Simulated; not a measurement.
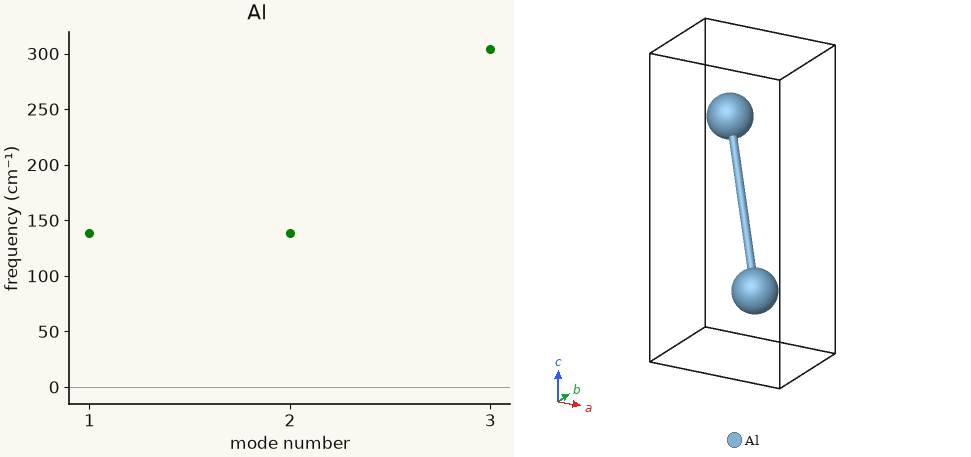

The picture above shows the zone-centre optical phonon frequencies (the three acoustic modes are left out) for Al, space group P6_3/mmc (No. 194). The conventional cell is drawn beside the plot.

Structure:
```
Al
1.0
     2.85436    0.05775   -0.00559
     1.37715    2.50080   -0.01282
     0.00892    0.01967    4.72034
Al
2
Cartesian
  0.7075 0.4313 1.1770
  3.5330 2.1469 3.5249
```

Method: harmonic phonon frequencies at the zone centre with atoms at rest in the given cell, without the long-range term of polar modes, the three translations left out, imaginary frequencies are negative; plane waves with PAW datasets, Γ-centred k mesh. Level: PBE, no spin polarisation.

wave cutoff 420 eV; k mesh 22×22×12; occupations Fermi–Dirac; smearing width 0.15 eV; pressure 0 GPa; phonon method linear response.

### What do the frequencies say about stability?

No frequency is imaginary, so the structure is stable to these displacements (zone-boundary modes weren't tested here).

### What is the highest frequency?

The highest mode lies at 303.8 cm⁻¹.

### List the optical modes with their degeneracies.

138.8 (×2), 303.8 cm⁻¹.

Note: metal sensitive to the k mesh.

Timing: the PBE phonon run behind this took 80 s (wall time) on one thread of Intel Xeon 6975P-C (Granite Rapids), with a peak memory of 1.9 GiB. Command: `dft run input.yaml --threads 1 --pin off --max-ram 3072MiB --backend cpu --events-out ev --progress --plain --runs-dir out`. The host was shared, and the program was a development build.
